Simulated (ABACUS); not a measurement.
**TiP: single-point calculation (part 2 of 2)**

TiP (2 atoms in the cell); Kohn-Sham DFT of a periodic cell, PBE, PseudoDojo NC SR 0.4.1 PBE standard, no spin polarisation (ABACUS 3.10.1); cutoff 1142.88 eV, 8×8×8 k-mesh, fermi-dirac of 0.05 eV. The structure was built on a prototype by a generator; it need not be a known phase.

Geometry of the input (Å; fractional positions):
```
0.0000  2.7753  2.7753
2.7753  0.0000  2.7753
2.7753  2.7753  0.0000
Ti 0.5000  0.5000  0.5000
P  0.2500  0.2500  0.2500
```

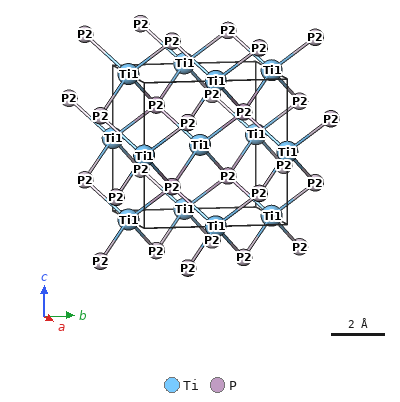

Figure 1. The structure (ball-and-stick view of the cell 4 times as large as that of the calculation, set on its symmetry axes, seen slightly off an axis; neighbours outside the cell are drawn fainter; atoms are numbered from 1 in the order of the input). An atom can appear more than once, as a periodic image.

Log, continued:
```
 -------------------------------------------
                                 init_chg = atomic

 PW ALGORITHM --------------- ION=   1  ELEC=   1--------------------------------

 Density error is 0.225097438453
                          Error Threshold = 0.01
----------------------------------------------------------
     Energy           Rydberg                 eV
----------------------------------------------------------
 E_KohnSham     -132.5387271808      -1803.2818953270
 E_Harris       -135.4397383166      -1842.7521767347
 E_Fermi        0.6185220498         8.4154242165
----------------------------------------------------------

 PW ALGORITHM --------------- ION=   1  ELEC=   2--------------------------------

 Density error is 0.645222126044
                          Error Threshold = 0.00132410257914
----------------------------------------------------------
     Energy           Rydberg                 eV
----------------------------------------------------------
 E_KohnSham     -132.5155305738      -1802.9662892963
 E_Harris       -125.6693254386      -1709.8188897813
 E_Fermi        0.4930848130         6.7087630545
----------------------------------------------------------

 PW ALGORITHM --------------- ION=   1  ELEC=   3--------------------------------

 Density error is 0.0140201138675
                          Error Threshold = 0.00132410257914
----------------------------------------------------------
     Energy           Rydberg                 eV
----------------------------------------------------------
 E_KohnSham     -132.6354991368      -1804.5985453345
 E_Harris       -133.6040529998      -1817.7763966915
 E_Fermi        0.6022289684         8.1937454709
----------------------------------------------------------

 PW ALGORITHM --------------- ION=   1  ELEC=   4--------------------------------

 Density error is 0.000414704006015
                          Error Threshold = 8.24712580439e-05
----------------------------------------------------------
     Energy           Rydberg                 eV
----------------------------------------------------------
 E_KohnSham     -132.6372914319      -1804.6229307606
 E_Harris       -132.7657466933      -1806.3706542531
 E_Fermi        0.5900020227         8.0273893397
----------------------------------------------------------

 PW ALGORITHM --------------- ION=   1  ELEC=   5--------------------------------

 Density error is 8.7365890478e-05
                          Error Threshold = 2.4394353295e-06
----------------------------------------------------------
     Energy           Rydberg                 eV
----------------------------------------------------------
 E_KohnSham     -132.6374282492      -1804.6247922553
 E_Harris       -132.5539749695      -1803.4893521341
 E_Fermi        0.5881222799         8.0018141271
----------------------------------------------------------

 PW ALGORITHM --------------- ION=   1  ELEC=   6--------------------------------

 Density error is 4.8190239649e-06
                          Error Threshold = 5.13917002812e-07
----------------------------------------------------------
     Energy           Rydberg                 eV
----------------------------------------------------------
 E_KohnSham     -132.6374352170      -1804.6248870565
 E_Harris       -132.6178793119      -1804.3588153175
 E_Fermi        0.5890823386         8.0148763961
----------------------------------------------------------

 PW ALGORITHM --------------- ION=   1  ELEC=   7--------------------------------

 Density error is 1.11352499227e-06
                          Error Threshold = 2.83471997935e-08
----------------------------------------------------------
     Energy           Rydberg                 eV
----------------------------------------------------------
 E_KohnSham     -132.6374369031      -1804.6249099983
 E_Harris       -132.6463543209      -1804.7462376913
 E_Fermi        0.5894955843         8.0204988928
----------------------------------------------------------

 PW ALGORITHM --------------- ION=   1  ELEC=   8--------------------------------

 Density error is 2.50239047238e-07
                          Error Threshold = 6.55014701333e-09
----------------------------------------------------------
     Energy           Rydberg                 eV
----------------------------------------------------------
 E_KohnSham     -132.6374368726      -1804.6249095827
 E_Harris       -132.6416899335      -1804.6827754446
 E_Fermi        0.5894328899         8.0196458911
----------------------------------------------------------

 PW ALGORITHM --------------- ION=   1  ELEC=   9--------------------------------

 Density error is 1.88740703859e-09
                          Error Threshold = 1.47199439551e-09
----------------------------------------------------------
     Energy           Rydberg                 eV
----------------------------------------------------------
 E_KohnSham     -132.6374369217      -1804.6249102504
 E_KS(sigma->0) -132.6368257166      -1804.6165943790
 E_Harris       -132.6370826667      -1804.6200903645
 E_band         -16.0839979172       -218.8340182941
 E_one_elec     -63.9404113743       -869.9539271546
 E_Hartree      35.8836750100        488.2224453165
 E_xc           -21.5339491084       -292.9844083167
 E_Ewald        -83.0455290388       -1129.8923883528
 E_entropy(-TS) -0.0012224101        -0.0166317429
 E_descf        0.0000000000         0.0000000000
 E_exx          0.0000000000         0.0000000000
 E_Fermi        0.5893762124         8.0188747549
----------------------------------------------------------

 charge density convergence is achieved
 final etot is -1804.6249103 eV
 EFERMI = 8.0188747549 eV

 STATE ENERGY(eV) AND OCCUPATIONS    NSPIN == 1
 1/8 kpoint (Cartesian) = 0.0000 0.0000 0.0000 (3719 pws)
       1       -49.4442     0.00390625
       2       -25.7010     0.00390625
       3       -25.7010     0.00390625
       4       -25.7010     0.00390625
       5       -3.07725     0.00390625
       6        5.30701     0.00390625
       7        5.30701     0.00390625
       8        5.30701     0.00390625
       9        8.48276    3.65106e-07
      10        8.48276    3.65106e-07
      11        11.5932    3.50876e-34
      12        12.8017    1.11952e-44
      13        12.8017    1.11952e-44

 2/8 kpoint (Cartesian) = 0.022520 0.022520 0.022520 (3758 pws)
       1       -49.4438      0.0312500
       2       -25.7067      0.0312500
       3       -25.7018      0.0312500
       4       -25.7018      0.0312500
       5       -2.93750      0.0312500
       6        5.04359      0.0312500
       7        5.36416      0.0312500
       8        5.36416      0.0312500
       9        8.43934    6.96008e-06
      10        8.43934    6.96008e-06
      11        11.5708    4.40035e-33
      12        12.5868    6.58009e-42
      13        12.5996    5.09193e-42

 3/8 kpoint (Cartesian) = 0.045040 0.045040 0.045040 (3744 pws)
       1       -49.4429      0.0312500
       2       -25.7205      0.0312500
       3       -25.7039      0.0312500
       4       -25.7039      0.0312500
       5       -2.57340      0.0312500
       6        4.48994      0.0312500
       7        5.48654      0.0312500
       8        5.48654      0.0312500
       9        8.42614    9.06223e-06
      10        8.42614    9.06223e-06
      11        10.4348    3.23842e-23
      12        12.0553    2.71975e-37
      13        12.0553    2.71975e-37

 4/8 kpoint (Cartesian) = 0.067560 0.067560 0.067560 (3750 pws)
       1       -49.4420      0.0312500
       2       -25.7343      0.0312500
       3       -25.7060      0.0312500
       4       -25.7060      0.0312500
       5       -2.16050      0.0312500
       6        3.99660      0.0312500
       7        5.57784      0.0312500
       8        5.57784      0.0312500
       9        8.59218    3.27448e-07
      10        8.59218    3.27448e-07
      11        9.32625    1.37757e-13
      12        11.3738    2.26036e-31
      13        11.3738    2.26036e-31

 5/8 kpoint (Cartesian) = 0.090080 0.090080 0.090080 (3750 pws)
       1       -49.4416      0.0156250
       2       -25.7399      0.0156250
       3       -25.7068      0.0156250
       4       -25.7068      0.0156250
       5       -1.97037      0.0156250
       6        3.79799      0.0156250
       7        5.60426      0.0156250
       8        5.60426      0.0156250
       9        8.75020    6.94439e-09
      10        8.75020    6.94439e-09
      11        8.89629    3.73875e-10
      12        11.0154    1.46615e-28
      13        11.0154    1.46615e-28

 6/8 kpoint (Cartesian) = 0.0000 0.0000 0.045040 (3747 pws)
       1       -49.4437      0.0234375
       2       -25.7067      0.0234375
       3       -25.7030      0.0234375
       4       -25.7030      0.0234375
       5       -2.89086      0.0234375
       6        4.97809      0.0234375
       7        5.38243      0.0234375
       8        5.38243      0.0234375
       9        8.25887    0.000191325
      10        8.57181    3.69095e-07
      11        11.8471    1.31432e-35
      12        12.1548    2.78858e-38
      13        12.1548    2.78858e-38

[... levels at 2 further k points ...]

------------------------------------------------------------------------------------------
 TOTAL-FORCE (eV/Angstrom)
------------------------------------------------------------------------------------------
                       Ti1         0.0000000000         0.0000000000         0.0000000000
                        P1         0.0000000000         0.0000000000         0.0000000000
------------------------------------------------------------------------------------------

----------------------------------------------------------------
 TOTAL-STRESS (KBAR)
----------------------------------------------------------------
        -0.0396303550         0.0000000000        -0.0000000000
         0.0000000000        -0.0396303550        -0.0000000000
         0.0000000000        -0.0000000000        -0.0396303550
----------------------------------------------------------------
 TOTAL-PRESSURE: -0.039630 KBAR

 --------------------------------------------
 !FINAL_ETOT_IS -1804.6249102504452821 eV
 --------------------------------------------
```

Standard output:
```
ABACUS
v3.10.1

               Atomic-orbital Based Ab-initio Computation at UStc

%%%%%%%%%%%%%%%%%%%%%%%%%%%%%%%%%%%%%%%%%%%%%%%%%%%%%%%%%%%%%%%%%%%%%%%%%%%%%%%%%%%%%%%%%%%%%%%%%%%%%%%%%
 Warning: the number of valence electrons in pseudopotential > 4 for Ti: [Ar] 3d2 4s2
 Pseudopotentials with additional electrons can yield (more) accurate outcomes, but may be less efficient.
 If you're confident that your chosen pseudopotential is appropriate, you can safely ignore this warning.
%%%%%%%%%%%%%%%%%%%%%%%%%%%%%%%%%%%%%%%%%%%%%%%%%%%%%%%%%%%%%%%%%%%%%%%%%%%%%%%%%%%%%%%%%%%%%%%%%%%%%%%%%

 UNIFORM GRID DIM        : 45 * 45 * 45
 UNIFORM GRID DIM(BIG)   : 45 * 45 * 45
 ---------------------------------------------------------
 Self-consistent calculations for electrons
 ---------------------------------------------------------
 SPIN    KPOINTS         PROCESSORS  THREADS
 1       29              4           4
 ---------------------------------------------------------
 Use plane wave basis
 ---------------------------------------------------------
 ELEMENT NATOM       XC
 Ti      1
 P       1
 ---------------------------------------------------------
 Initial plane wave basis and FFT box
 ---------------------------------------------------------
 -------------------------------------------
 SELF-CONSISTENT :
 -------------------------------------------
 START CHARGE      : atomic
 ITER       ETOT/eV          EDIFF/eV         DRHO
 DA1     -1.80328190e+03   0.00000000e+00   2.2510e-01
 DA2     -1.80296629e+03   3.15606031e-01   6.4522e-01
 DA3     -1.80459855e+03  -1.63225604e+00   1.4020e-02
 DA4     -1.80462293e+03  -2.43854261e-02   4.1470e-04
 DA5     -1.80462479e+03  -1.86149468e-03   8.7366e-05
 DA6     -1.80462489e+03  -9.48011762e-05   4.8190e-06
 DA7     -1.80462491e+03  -2.29418215e-05   1.1135e-06
 DA8     -1.80462491e+03   4.15598170e-07   2.5024e-07
 DA9     -1.80462491e+03  -6.67759931e-07   1.8874e-09
----------------------------------------------------------------
 TOTAL-STRESS (KBAR)
----------------------------------------------------------------
        -0.0396303550         0.0000000000        -0.0000000000
         0.0000000000        -0.0396303550        -0.0000000000
         0.0000000000        -0.0000000000        -0.0396303550
----------------------------------------------------------------
 TOTAL-PRESSURE: -0.039630 KBAR
```
